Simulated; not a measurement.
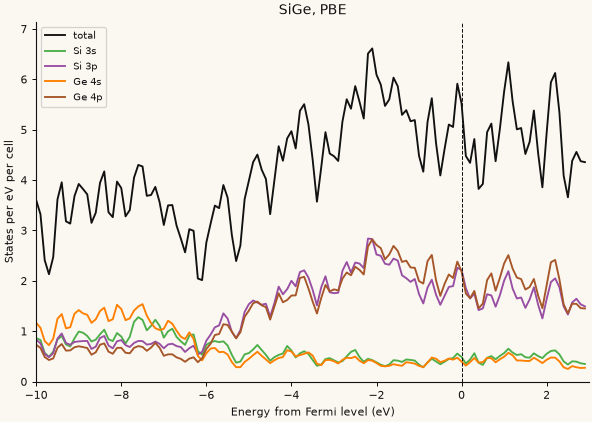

Density of states. Energies are counted from the Fermi level. The partial curves are projected on Löwdin-orthogonalised atomic shells.

System: SiGe, space group P1 (No. 1), 12 atoms in the cell.

Space group P1 (No. 1). a = 5.673 Å, b = 6.041 Å, c = 7.035 Å, α = 102.21°, β = 90.08°, γ = 117.69°
```tsv
atom	site	symmetry	x	y	z
Si	1a	1	0.6803	0.9135	0.4270
Si	1a	1	0.3101	0.5700	0.5961
Si	1a	1	0.8618	0.2695	0.7292
Si	1a	1	0.6508	0.2487	0.2582
Si	1a	1	0.3926	0.2636	0.7503
Si	1a	1	0.7751	0.5794	0.5719
Ge	1a	1	0.5317	0.5727	0.0944
Ge	1a	1	0.9803	0.9357	0.8968
Ge	1a	1	0.1189	0.2415	0.2622
Ge	1a	1	0.4780	0.9278	0.9171
Ge	1a	1	0.0206	0.5736	0.0739
Ge	1a	1	0.2074	0.9081	0.4286
```

Level of theory: DFT PBE, scalar-relativistic, plane waves, PAW, no spin polarisation, 6×6×5 k mesh, 420 eV cutoff, Gaussian smearing of 0.1 eV.

### What is the density of states at the Fermi level?

It is a metal. The density of states at the Fermi level is about 5.1 per eV and cell (mean within 0.25 eV), or 0.42 per atom.

### Which states dominate at the Fermi level?

By projected weight, the states within 0.3 eV of the Fermi level are Ge 4p (40 %) and Si 3p (40 %).

Run time: the PBE single point behind this (12 atoms in its input) needed 48 s (wall time) on 4 threads of Arm Neoverse V1, with a peak memory of 1.1 GiB. The command was `dft run input.yaml --threads 4 --pin off --max-ram 9216MiB --backend cpu --events-out ev --progress --plain --runs-dir out`. The host was shared with other jobs. The program was a development build.
